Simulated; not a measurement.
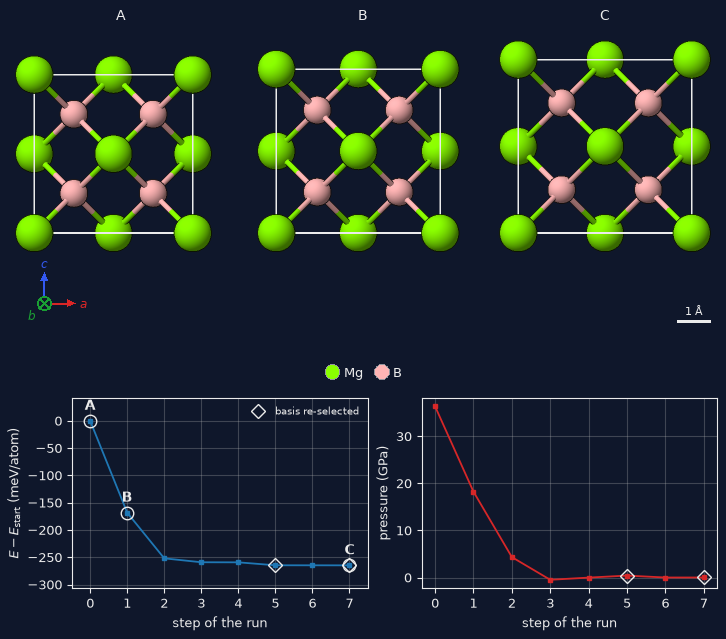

Frames of a relaxation of crystalline MgB2 (built on the fluorite_225 type) (coarse preliminary run), marked on the history of the run. A ball-and-stick model of the conventional cell (4 times the calculation's cell), seen along the b axis. Lengths and directions refer to the drawn axes.

Case: fluorite type (Fm-3m, No. 225).

The calculation used DFT PBE, scalar-relativistic, plane waves, PAW. (plane-wave cutoff 420 eV; k-point mesh 6 × 6 × 6; occupations gaussian; smearing width 0.1 eV; no spin polarisation; cell and atoms relaxed; force threshold 0.04 eV/Å; at most 70 steps)

Q: Describe the path.

A: No atom moves by more than 0.005 Å relative to the cell. Cell: a = b = c 4.839 → 5.297 Å (+9.5 %). Volume +31.1 %. Some distances before and after: B–Mg 2.095 → 2.294 Å. The space group stays Fm-3m (No. 225). After 5 accepted moves (7 points after the start) the energy has fallen by 265 meV per atom. All forces vanish by symmetry, so only the cell relaxes. The pressure goes from 36.35 to 0.02 GPa. At 2 points the geometry stayed and the basis and grid were re-selected for the new cell (energy shift of 5.4 meV per atom at most each time). The run took 5.6 s on 1 thread of Arm Neoverse V1, on a shared host, peak memory 0.27 GiB. Energy changes below include the shifts from bases selected anew. From step 0 to 1: volume +10.8 %, energy −168 meV per atom. From step 1 to 7: volume +18.4 %, energy −96.4 meV per atom.
